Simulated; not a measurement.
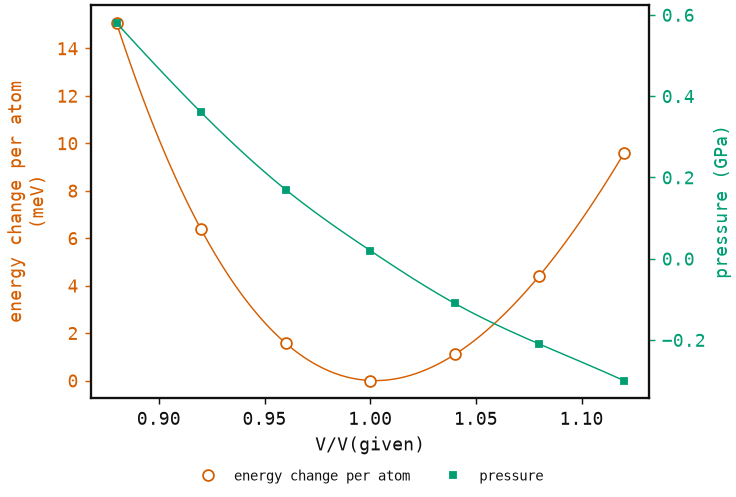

Calculation: plane-wave DFT, scalar-relativistic PAW made under PBE with cores redone for the functional, no dispersion; the given relaxed cell is scaled uniformly, energy at zero smearing counts from the unscaled cell, pressure at the given Fermi-Dirac smearing is positive in compression. Level: r2SCAN, no spin polarisation.

wave cutoff 500 eV; smearing width 0.1 eV; k mesh 9×9×5.

The given structure:
```yaml
crystal:
  lattice:
    - [4.76526, 0.00000, 0.00000]
    - [-2.38263, 4.12683, 0.00000]
    - [0.00000, 0.00000, 7.78196]
  atoms:
    - { symbol: K, position: [0.33333, 0.66667, 0.25000] }
    - { symbol: K, position: [0.66667, 0.33333, 0.75000] }
```

Energy change per atom and pressure against V/V(given) for K, space group P6_3/mmc (No. 194).

V(given) is 76.52 Å³/atom.

A third-order Birch–Murnaghan fit gives V0 = 76.70 Å³/atom, B0 = 3.45 GPa and B′ = 3.7. The energy change per atom is 15.07 meV at V/V(given) 0.88 and 9.57 meV at 1.12; the lowest computed point is at V/V(given) 1.00 (0.00 meV). The pressure falls from 0.58 GPa at V/V(given) 0.88 to −0.30 GPa at 1.12, and changes sign near 1.01.

Timing: 7 timed runs behind this (r2SCAN equation of state; inputs of 2 atoms) took 13 to 17 s of wall time each (median 14 s), on one thread of Intel Xeon Platinum 8259CL (Skylake/Cascade Lake). The hosts were shared, so the times are rough. The program was a development build.
